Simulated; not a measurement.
# InSb: what the fields show

```
In Sb
1.0
     4.63076    0.00000    0.00000
    -2.31538    4.01035    0.00000
     0.00000    0.00000   15.17876
In Sb
4 4
Direct
  0.00000 0.00000 0.00034
  0.33333 0.66667 0.24993
  0.00000 0.00000 0.50034
  0.66667 0.33333 0.74993
  0.00000 0.00000 0.18708
  0.33333 0.66667 0.43766
  0.00000 0.00000 0.68708
  0.66667 0.33333 0.93766
```

Space group P6₃mc; started from the 4H polytype prototype, which need not be the ambient phase.

Level of theory: DFT, PBE, plane waves, PAW.

The density is the valence pseudo-density of a PAW calculation; it isn't the true density close to the nuclei.

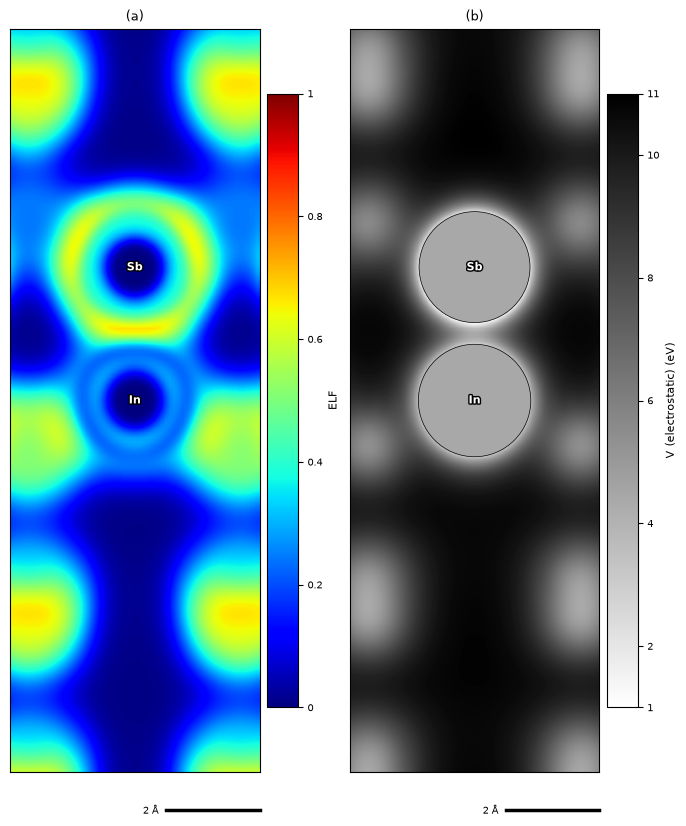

Figure 1. (a) ELF; (b) electrostatic potential (local pseudopotential plus Hartree) felt by an electron on the (100) plane of the conventional cell. Grey discs cover the atomic cores in the potential map.

**Read the bonding off the picture.**

Atoms in the plane: In and Sb. In–Sb (2.85 Å): the ELF peaks at about 0.65 between the atoms. Outside the cores the potential energy rises away from the atoms and is highest about 2.8 Å from the nearest atoms; its zero is arbitrary.

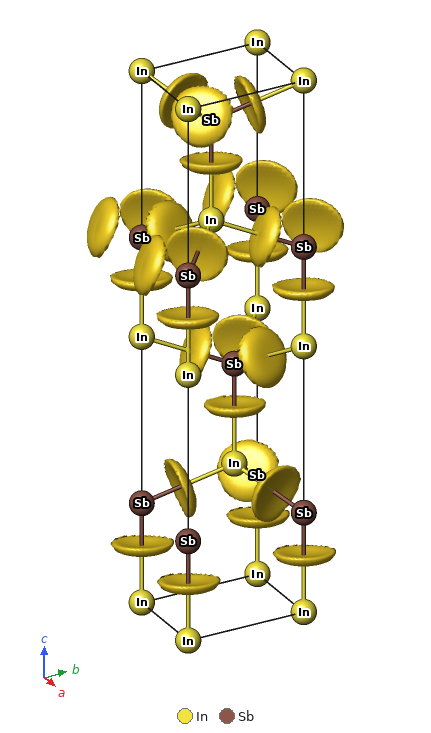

Figure 2. Isosurface of the ELF at 0.6 (yellow), seen slightly off an axis. Core shells and regions of very low density are left out. Sticks mark near contacts.

**What do the ELF domains correspond to?**

The ELF exceeds this value in 16 regions between bonded In–Sb atoms (shared pairs), counted in one cell of 8 atoms. Any copies at cell faces, edges or corners count once.


In–Sb (2.83 Å): the ELF peaks at about 0.65 between the atoms.

Timing: the PBE band structure behind this (8 atoms in its input) took 33 s (wall time) on 2 threads of AMD EPYC 7R13 (Zen 3), with a peak memory of 1.4 GiB. Command: `dft run input.yaml --threads 2 --pin off --max-ram 20275MiB --backend cpu --events-out ev --progress --plain --runs-dir out`. The host was shared, so the time is rough. The program was a development build.
